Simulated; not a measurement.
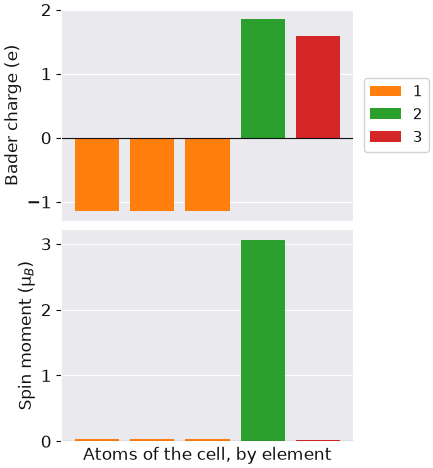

Bader charges of the atoms (positive: electrons lost), with their spin moments below.

System: CaMnO3, space group Pm-3m, 5 atoms in the cell.

DFT with LDA, PAW plane waves, Ueff = 3.38 eV on Mn d, spin-polarised, 6×6×6 k mesh, Fermi-Dirac smearing of 0.027 eV.

Q: Which number is which element?

A: 1 is O; 2 is Mn; 3 is Ca. The Bader charges are Mn +1.86 e, Ca +1.59 e and O −1.15 e.

The structure was built from a prototype or by substitution, so it need not be a known phase. The cell is at −19 GPa in this functional.

Cost: the run behind this (5 atoms in its input) took 41 s of wall time on one thread (processor not recorded). The program was a development build.
